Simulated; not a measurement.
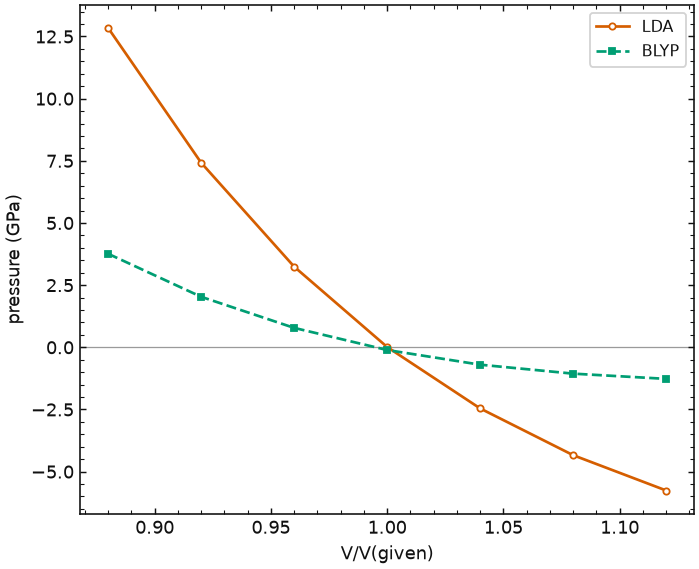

Figure. Pressure against V/V(given), with one curve for each functional, for Cd (space group Fm-3m).

Settings that differ: LDA: k mesh 14×14×14; BLYP: k mesh 13×13×13; V(given) differs: LDA 19.96 Å³/atom, BLYP 26.46 Å³/atom.

The fitted equilibrium volumes, smallest first, are LDA 19.97, BLYP 26.22 Å³/atom. The fitted bulk moduli, smallest first, are BLYP 19.1, LDA 70.6 GPa. For LDA, the pressure falls from 12.84 GPa at V/V(given) 0.88 to −5.76 GPa at 1.12, and changes sign near 1.00. For BLYP, the pressure falls from 3.76 GPa at V/V(given) 0.88 to −1.27 GPa at 1.12, and changes sign near 1.00.

Method: plane-wave DFT, scalar-relativistic PAW made under PBE with cores redone for the functional, no dispersion; the given relaxed cell is scaled uniformly, energy at zero smearing counts from the unscaled cell, pressure at the given Fermi-Dirac smearing is positive in compression. All runs: no spin polarisation.

wave cutoff 420 eV; smearing width 0.1 eV.

Time and hardware: 14 timed runs behind this needed 0.78 to 1.6 s of wall time each (median 1.2 s), on 2 threads of Arm Neoverse V1 (where recorded). Some hosts were shared, and the program was a development build.
